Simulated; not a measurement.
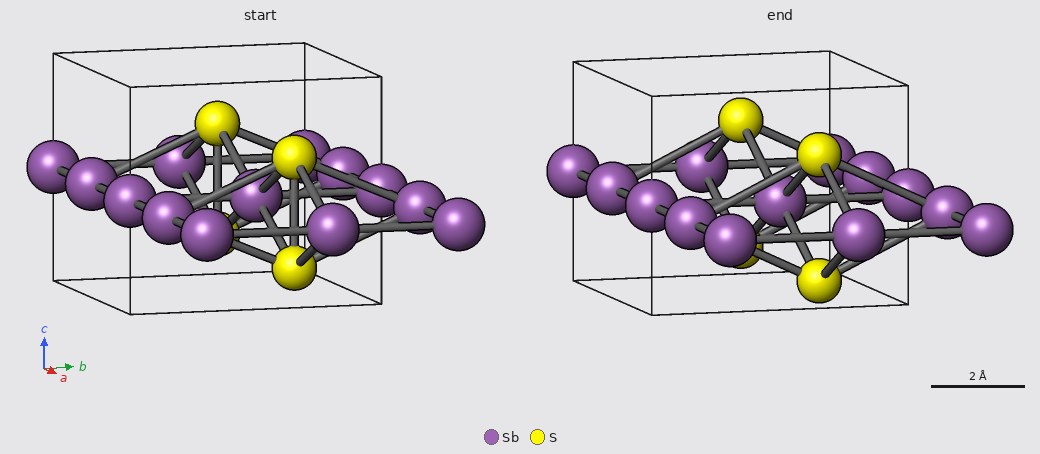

The structure of a crystal of Sb$_{3}$S$_{2}$ (a generated structure, set up in P4/mmm) before (left) and after (right) a relaxation, at one scale.

Style: ball-and-stick. Shown: the cell of the calculation, repeated 2 × 1 × 1 with one cell outlined, slightly off an axis.

Method: DFT PBE, scalar-relativistic, plane waves, PAW.

The input:
```yaml
crystal:
  lattice:
    - [5.6590480746, 0.0, 0.0]
    - [0.0, 5.6590480746, 0.0]
    - [0.0, 0.0, 4.9399778568]
  atoms:
    - { symbol: Sb, position: [0.5, 0.0, 0.5] }
    - { symbol: Sb, position: [0.0, 0.5, 0.5] }
    - { symbol: Sb, position: [0.0, 0.0, 0.5] }
    - { symbol: S, position: [0.5, 0.5, 0.256936262] }
    - { symbol: S, position: [0.5, 0.5, 0.743063738] }
basis:
  ecutwfc: 420
kpoints:
  mp_grid: { grid: [8, 8, 8] }
hamiltonian:
  xc: pbe
scf:
  occupations: { method: gaussian, width: 0.1 }
output:
  forces: true
  stress: true
  eigenvalues: true
  write_density: true
  write_potential: true
  elf: true
  volumetric_format: npy
relax:
  adjacent_minimum: "off"
  f_tol: 0.01
  max_steps: 80
  cell: { stress_tol: 0.05 }
```

Command:
```bash
dft run input.yaml --threads 1 --pin off --max-ram 2560MiB --backend cpu --events-out ev --progress --plain --runs-dir out
```

> Describe what moved and what it gained.

The largest moves relative to the cell, 0.21 Å, are those of S4 and S5. S5 goes along +c. Sb stays in place. The drawn cell changes as follows: a = b 5.659 → 5.775 Å (+2.0 %), c 4.940 → 4.758 Å (−3.7 %); the volume changes by +0.3 %. Some distances before and after: S4–S5 2.539 → 2.021 Å, S4–S5 (another image) 2.401 → 2.738 Å, Sb1–S4 3.074 → 3.195 Å, Sb1–Sb3 2.830 → 2.887 Å. The space group stays P4/mmm (No. 123). Over 10 accepted moves (12 points after the start) the energy falls by 40.7 meV per atom. Largest force component: 0.066 eV/Å at the start, 0.00061 eV/Å at the end. Pressure: 0.60 GPa at the start and 0.00 GPa at the end. The line search rejected the trial step at point 6 of the run, counted from 0. At 1 point the geometry stayed and the basis and grid were re-selected for the new cell (energy shift of less than 0.05 meV per atom at most each time).

Cost: the PBE cell relaxation behind this (5 atoms in its input) took 6.2 min of wall time on one thread of Arm Neoverse V2, with a peak memory of 0.6 GiB. The host was shared with other jobs. The program was a development build.
